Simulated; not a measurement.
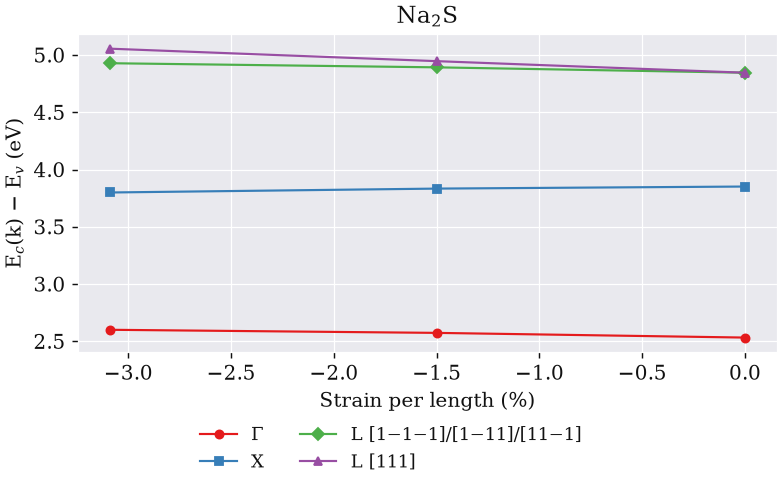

Lowest conduction level at each named k point, counted from the valence-band top at Γ.

System: antifluorite-type Na2S, space group Fm-3m, 3 atoms in the primitive cell, relaxed with r2SCAN; unstrained, cubic a = 6.511 Å. The cell is strained biaxially in the (111) plane; the length along [111] and the atoms are relaxed again with r2SCAN. Points keep the names of the unstrained cell; those that the strain makes unlike carry their directions on the cubic axes x, y, z. PBE, built-in PAW set, no spin polarisation, no spin-orbit coupling, 8×8×8 k mesh, 420 eV cutoff.

How does the strain split the L points of the conduction band?

Answer. Unstrained, the L points are equivalent. At −3.09 % the lowest conduction level is 4.93 eV at L [1−1−1]/[1−11]/[11−1] and 5.06 eV at L [111] above the valence top, a splitting of 0.13 eV, or 41 meV for each 1 % of strain on average.

Which of these conduction levels is lowest, and does that change?

Answer. The lowest is the one at Γ, over the whole range, so among these points the gap stays direct.

The values:
| strain | Γ (eV) | X (eV) | L [1−1−1]/[1−11]/[11−1] (eV) | L [111] (eV) |
| --- | --- | --- | --- | --- |
| −3.09 % | 2.60 | 3.80 | 4.93 | 5.06 |
| −1.5 % | 2.57 | 3.83 | 4.89 | 4.95 |
| 0 % | 2.53 | 3.85 | 4.85 | 4.85 |

The strain splits the threefold valence top at Γ, and levels count from its highest part. LDA, GGA and most meta-GGA functionals understate gaps. The cell was built by a generator and needn't be a form met in nature.

Cost: 3 timed runs behind this (PBE single point; inputs of 3 atoms) needed 0.87 to 1.5 s of wall time each, on 4 threads of Arm Neoverse V1 (where recorded). Launch command of the longest: `dft run input.yaml --threads 4 --pin off --max-ram 4608MiB --backend cpu --events-out ev --progress --plain --runs-dir out`. Some hosts were shared, so the times are rough. The program was a development build.
